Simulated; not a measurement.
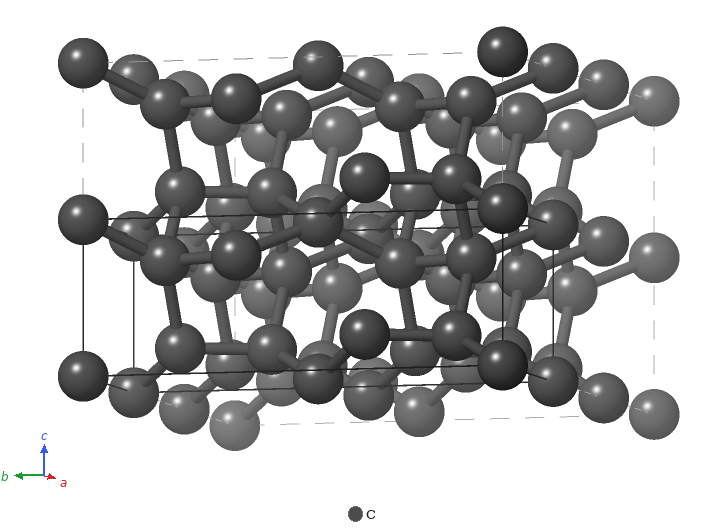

This ball-and-stick model is shown from a general direction. The picture spans 3×1×2 cells, one conventional unit cell being drawn with solid lines.

C, space group C222 (No. 21), a = 3.02 Å, b = 7.18 Å, c = 2.59 Å, α = 90.00°, β = 90.00°, γ = 90.00°.

Level of theory: DFT PBE, scalar-relativistic, plane waves, PAW. Settings were wavefunction cutoff 420 eV, k-points about 0.28 Å⁻¹ apart, Gaussian smearing of 0.02 eV, no spin polarisation.

### What is the electronic character?

An insulator at this level, with a gap of 3.32 eV on the k-mesh (the true edges may lie between mesh points, so the gap can be somewhat smaller).

Provenance: a structure type filled with this element by a generator (whether the element takes this form wasn't checked). Atoms and cell were optimised with DFT PBE, scalar-relativistic, plane waves, PAW.

Cost: the PBE cell relaxation behind this (5 atoms in its input) took 16 s of wall time on one thread of Intel Xeon Platinum 8488C (Sapphire Rapids), with a peak memory of 0.43 GiB. The host was shared, so the time is rough. The program was a development build.
